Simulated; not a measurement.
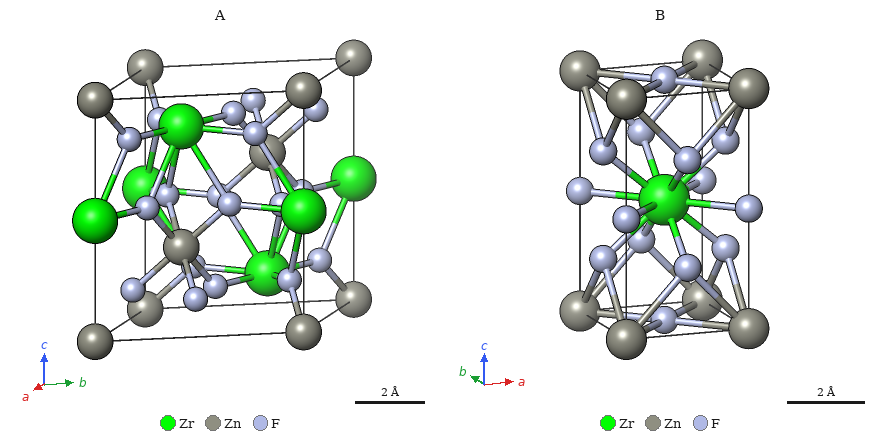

Two structures of ZrZnF$_{6}$, each relaxed to rest (conventional cells in solid outline, small ones repeated, not to one scale). Method: DFT, PBEsol, plane waves, PAW, without spin polarisation.

> Name structures A and B.

A: 24 atoms a cell on a rhombohedral (trigonal R) lattice, R-3m. B: 8 atoms a cell on a primitive tetragonal lattice, P4/mmm.

> A or B: which is lower in energy?

A is lower, by 44 meV/atom at this level of theory (energies at zero smearing). Volumes: A 10.5, B 9.4 Å³/atom.

One or both may be structure types tried for this composition rather than known phases.

Timing: of two timed runs behind this (PBEsol relaxation), the shorter took 18 s of wall time and the longer 1.8 min, on 4 threads of Arm Neoverse V2 or Intel Xeon at 2.5 GHz (Skylake/Cascade Lake). Shared hosts; development build.
